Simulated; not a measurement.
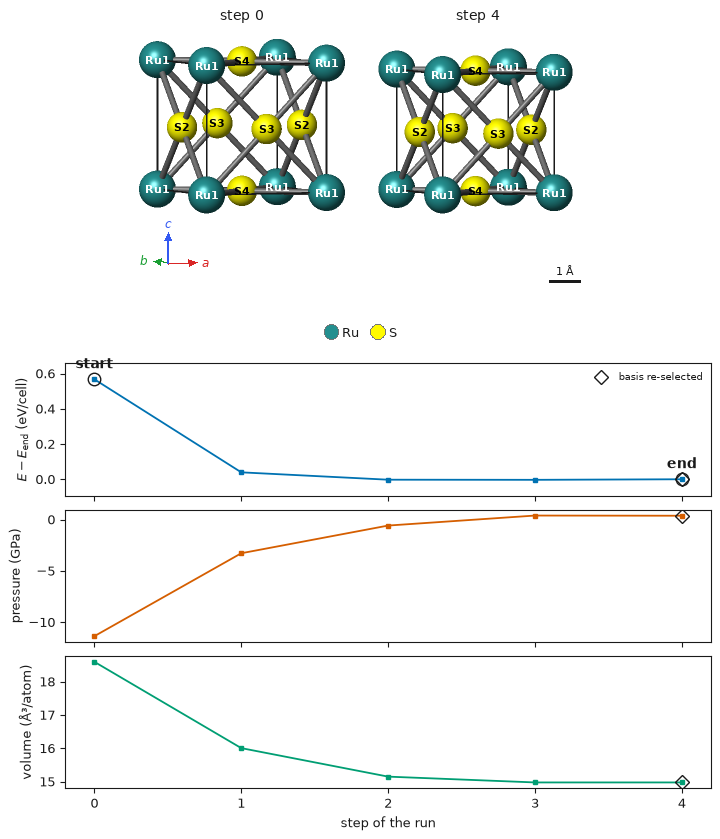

First and last geometry of a relaxation of a crystal of RuS3 (built on the Cu3Au (L1 type) (coarse preliminary run), with the history of the run. A ball-and-stick model of the cell of the calculation, seen from a free direction.

Case: Cu3Au (L1_2) type (Pm-3m, No. 221).

Computed with DFT r2SCAN, scalar-relativistic, plane waves, PAW.

Input
```yaml
crystal:
  lattice:
    - [4.2054450665, 0.0, 0.0]
    - [0.0, 4.2054450665, 0.0]
    - [0.0, 0.0, 4.2054450665]
  atoms:
    - { symbol: Ru, position: [0.0, 0.0, 0.0], spin: 2.27 }
    - { symbol: S, position: [0.0, 0.5, 0.5] }
    - { symbol: S, position: [0.5, 0.0, 0.5] }
    - { symbol: S, position: [0.5, 0.5, 0.0] }
basis:
  ecutwfc: 500
kpoints:
  mp_grid: { grid: [4, 4, 4] }
hamiltonian:
  xc: r2scan
scf:
  occupations: { method: gaussian, width: 0.1 }
  lower_state_search: "off"
output:
  forces: true
  stress: true
  eigenvalues: true
  populations: true
magnetization:
  spin_polarized: true
relax:
  adjacent_minimum: "off"
  f_tol: 0.04
  max_steps: 70
  cell: { stress_tol: 0.4 }
```

Run as
```bash
dft run input.yaml --threads 1 --pin off --max-ram 2560MiB --backend cpu --events-out ev --progress --plain --runs-dir out
```

> What do the curves and the structures tell?

It converged. Over 3 accepted moves (4 points after the start) the energy falls by 0.567 eV per cell of the calculation. All forces vanish by symmetry, so only the cell relaxes. The pressure goes from −11.36 to 0.37 GPa. At 1 point the geometry stayed and the basis and grid were re-selected for the new cell (energy shift of 3.2 meV per cell of the calculation at most each time). The atoms keep their places relative to the cell (all moves are under 0.005 Å). Cell: a = b = c 4.205 → 3.913 Å (−7.0 %). Volume −19.5 %. Near-neighbour distances that change, for instance: Ru1–S2 2.974 → 2.767 Å. The space group stays Pm-3m (No. 221). The run may lie on a higher electronic state than the lowest, so the end point isn't shown to be the ground-state structure.

```tsv
step	E − E(0), meV/atom	pressure, GPa	volume, Å³/atom	note
0	0.00	-11.36	18.594	
1	-131.93	-3.28	16.005	
2	-142.38	-0.59	15.149	
3	-142.56	0.39	14.975	
4	-141.76	0.37	14.975	same geometry, new basis
```

Limits of the set-up: the k-point mesh may be coarse for a cell with partly filled bands.

Time and hardware: the r2SCAN cell relaxation behind this (4 atoms in its input) took 90 s of wall time on one thread of Arm Neoverse V1, with a peak memory of 0.5 GiB. The host was shared, and the program was a development build.
